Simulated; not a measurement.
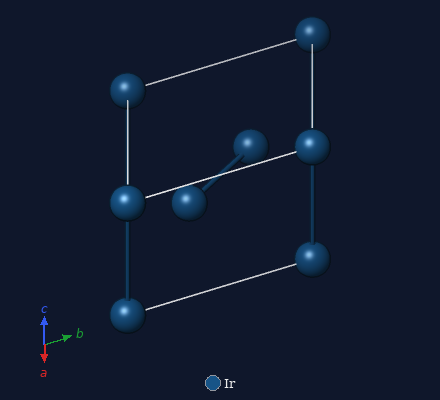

Ir (P6/mmm, No. 191): coordinates from a relaxation with DFT, RPBE, plane waves (420 eV) with PAW, scalar-relativistic; the starting structure was generated, so it need not be a known form of this composition.

```
Ir
1.0
     4.39703    0.00000    0.00000
    -2.19851    3.80794    0.00000
     0.00000    0.00000    2.71694
Ir
3
Direct
  0.00000 0.00000 0.00000
  0.33333 0.66667 0.50000
  0.66667 0.33333 0.50000
```

Q: What will a HAADF-like image along [101] show? Simulated incoherent Z contrast: every atom adds Z^1.6 spread by a probe of 0.68 Å full width; channelling and multiple scattering are left out. Shot noise was added.

A: The columns repeat on a centred rectangular net of 2.31 × 7.62 Å (plane group c2mm). All columns are alike (Ir). The shortest distance between visible columns is 1.27 Å in projection. Along the beam the structure repeats every 5.17 Å (by the cell; the image doesn't show it).

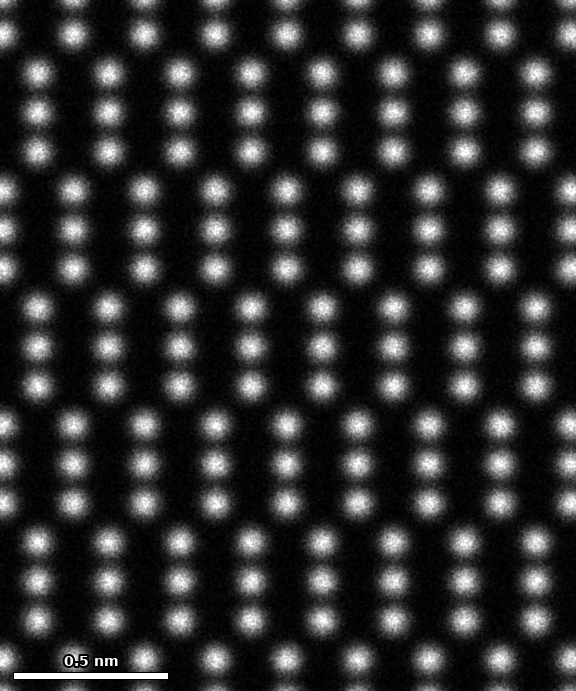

The simulated image.

The RPBE relaxation behind this (3 atoms in its input) took 28 s of wall time on 2 threads (processor not recorded). The program was a development build.
